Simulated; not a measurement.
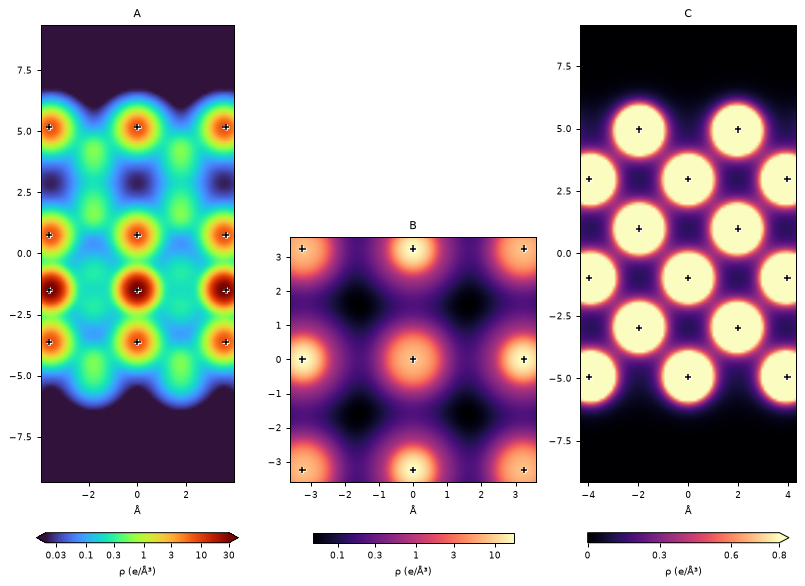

The valence pseudo-density of 3 systems, each on a plane through atoms (crosses mark nuclei in the plane).

The calculation used DFT PBE, scalar-relativistic, plane waves, PAW.

System 1: BiTe, the (001) plane of the conventional cell. Space group Fm-3m; a generated structure, not necessarily the stable one; built by placing these elements on a known structure type; computed without spin polarisation.

System 2: HfO₂ (slab), the (100) plane of the calculation cell, a cut from vacuum to vacuum. Built by placing these elements on a known structure type.

System 3: Pt (slab), the (11̄0) plane of the calculation cell, a cut from vacuum to vacuum. Not relaxed (largest force component 0.3 eV/Å).

```
CELL_PARAMETERS angstrom
2.80729 0.00000 0.00000
0.00000 2.80729 0.00000
0.00000 0.00000 24.92528
ATOMIC_POSITIONS crystal
Pt 0.50000 0.50000 0.30090
Pt 0.00000 0.00000 0.38054
Pt 0.50000 0.50000 0.46018
Pt 0.00000 0.00000 0.53982
Pt 0.50000 0.50000 0.61946
Pt 0.00000 0.00000 0.69910
```

**Which map belongs to which system?**

Panel A is system 2, HfO₂: the plane holds O and Hf. Hf–O (2.15 Å): ρ at the midpoint is about 0.65 e/Å³. Panel B is system 1, BiTe: the plane holds Bi and Te. Bi–Te (3.25 Å): ρ is about 0.21 e/Å³ halfway. Panel C is system 3, Pt: the plane holds Pt. Pt–Pt (2.81 Å): the density is about 0.36 e/Å³ at the midpoint.

Wall time of the runs: PBE single point (2 runs, 2 to 6 atoms), 2 to 23 s each; PBE relaxation (12 atoms), 2.3 min. They ran on 2 threads of Arm Neoverse V1. Launch command of the longest: `dft run input.yaml --threads 2 --pin off --max-ram 5632MiB --backend cpu --events-out ev --progress --plain --runs-dir out`. Each time covers all that its run computed. The hosts were shared with other jobs. The program was a development build.
